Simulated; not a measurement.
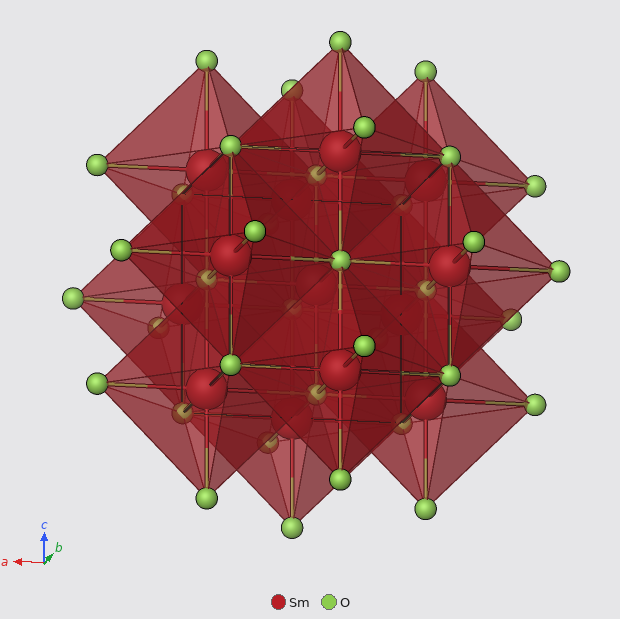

An orthographic polyhedral view of the structure, from a general direction. The edges of the conventional unit cell are marked. Some atoms of the next cells are drawn as well. Cell: a = 5.030 Å, b = 5.030 Å, c = 5.030 Å, α = 90.00°, β = 90.00°, γ = 90.00°.

What is this?

The solid is SmO. The lattice is face-centred cubic and the space group Fm-3m (No. 225). Prototype: rock salt (NaCl type). The cell holds 8 atoms (4 Sm, 4 O), Z = 4. The polyhedra are SmO6 octahedra; they share corners and edges. Sm bonds to six O in an octahedral arrangement at about 2.5 Å. O is coordinated by six Sm in an octahedral arrangement at about 2.5 Å. The bonds build a three-dimensional framework.

It derives from a structure type known for this compound. The cell was then set to another volume. A calculation with the program used it as input.

Run time: a run of the r2SCAN single point behind this (2 atoms in its input) needed 83 s of wall time on 2 threads of Intel Xeon Platinum 8259CL (Skylake/Cascade Lake), with a peak memory of 1.1 GiB. The host was shared, and the program was a development build.
